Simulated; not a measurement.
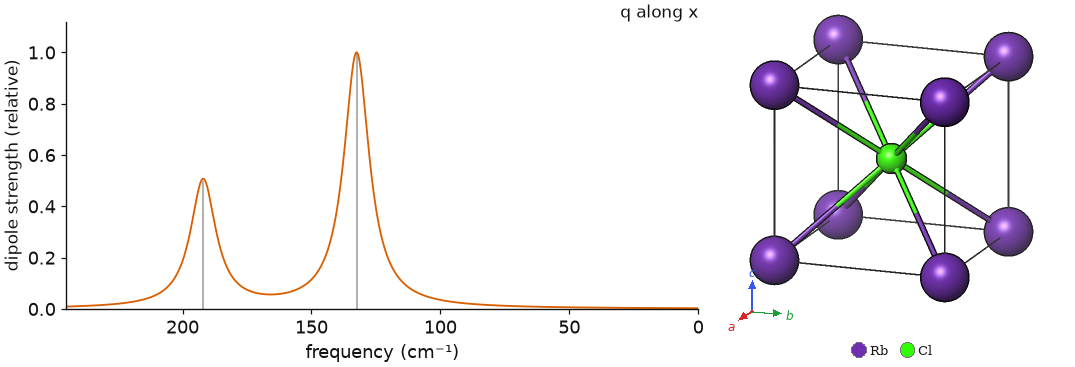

The figure shows the polar optical modes, transverse and longitudinal, approaching the zone centre along x for RbCl, space group Pm-3m (No. 221) (cell built by us, not taken from a database). Lines are broadened by Lorentzians of 12 cm⁻¹ full width; the spectrum is scaled to its strongest line. The conventional cell is drawn beside the plot.

Structure:
```
CELL_PARAMETERS angstrom
3.73950 0.00000 0.00000
0.00000 3.73950 0.00000
0.00000 0.00000 3.73950
ATOMIC_POSITIONS crystal
Rb 0.00000 0.00000 0.00000
Cl 0.50000 0.50000 0.50000
```

Calculation: optical phonons of an insulator on the approach to the zone centre along x, y and z with the field of polar modes, imaginary frequencies are negative, field response on a mesh refined by the program; plane waves with PAW datasets. Level: LDA, no spin polarisation.

- wave cutoff: 420 eV
- k mesh: 6×6×6
- occupations: fixed
- pressure: 1.1 GPa

Which of the stronger lines are transverse and which longitudinal?

Answer. The transverse (TO, twofold) lines lie at 132.5 and the longitudinal (LO) ones at 192.0 cm⁻¹, the same along x, y and z by the cubic symmetry.

The computed values:

```json
{"at": "x", "frequency (cm⁻¹)": "132.5", "degeneracy": "2", "dipole strength ((D/Å)²/amu)": "2.8"}
{"at": "x", "frequency (cm⁻¹)": "192.0", "degeneracy": "1", "dipole strength ((D/Å)²/amu)": "1.4"}
```

The LDA phonon run behind this took 29 s (wall time) on one thread of Arm Neoverse N1, with a peak memory of 0.39 GiB. The command was `dft run input.yaml --threads 1 --pin off --max-ram 1228MiB --backend cpu --events-out ev --progress --plain --runs-dir out`. The host was shared with other jobs. The program was a development build.
